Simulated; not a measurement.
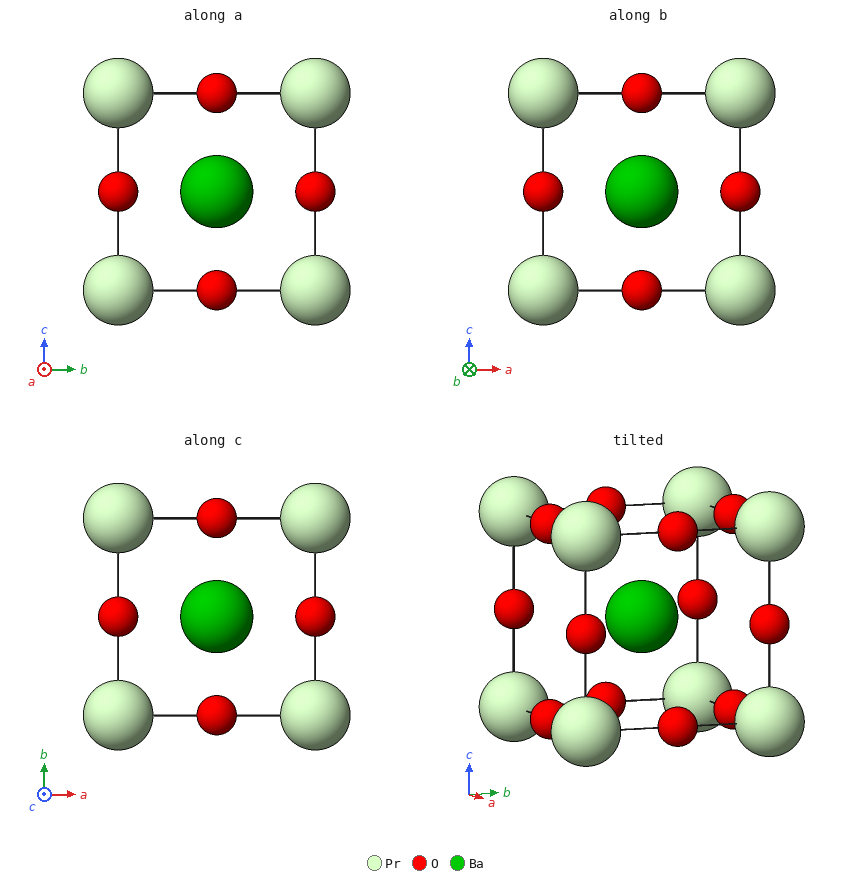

Spheres-only drawing of the structure, looking along the a axis, along the b axis, along the c axis and slightly off an axis. The parallelepiped is the conventional unit cell.

Lattice parameters: a = 4.557 Å, b = 4.557 Å, c = 4.557 Å, α = 90.00°, β = 90.00°, γ = 90.00°. Put a along x and b in the xy plane.

Q: Write down what is shown as a POSCAR file.

A:
```
Pr O Ba
1.0
     4.557    0.000    0.000
     0.000    4.557    0.000
     0.000    0.000    4.557
Pr O Ba
1 3 1
Direct
  0.0000 0.0000 0.0000
  0.5000 0.0000 0.0000
  0.0000 0.5000 0.0000
  0.0000 0.0000 0.5000
  0.5000 0.5000 0.5000
```

The geometry is that of a generated cell, made by putting these elements into a known structure type (the compound may or may not exist in this form), without relaxation. An electronic-structure calculation with the program was run on it.

At this level of theory the cell isn't at rest (stretched, at -10 GPa), so its distances can differ from those at equilibrium, the more so the softer the solid.

Cost: the run behind this (5 atoms in its input) took 49 s on one thread (processor not recorded). The program was a development build.
